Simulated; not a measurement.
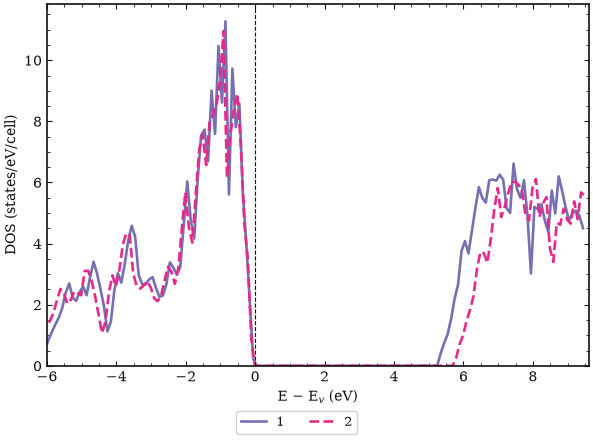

Total densities of states of BeH$_{2}$, space group C2/m, 18 atoms in the cell, by two methods on the same cell. Each is counted from its own valence-band top.

Which curve is which? The methods: PBE, r2SCAN.

1 is PBE; 2 is r2SCAN. PBE gives a gap of 5.29 eV and r2SCAN gives a gap of 5.77 eV.

Settings. PBE: DFT PBE, scalar-relativistic, plane waves, PAW, no spin polarisation, 4×4×6 k mesh, 420 eV cutoff, Gaussian smearing of 0.02 eV. r2SCAN: DFT r2SCAN, scalar-relativistic, plane waves, PAW, no spin polarisation, 4×4×6 k mesh, 500 eV cutoff, Gaussian smearing of 0.02 eV.

The structure is an invented one, so it need not be a known or stable phase.

Time and hardware: of two timed runs behind this (inputs of 18 atoms), the shorter took 29 s of wall time and the longer 52 s, on one thread of Intel Xeon 6975P-C (Granite Rapids). The hosts were shared, and the program was a development build.
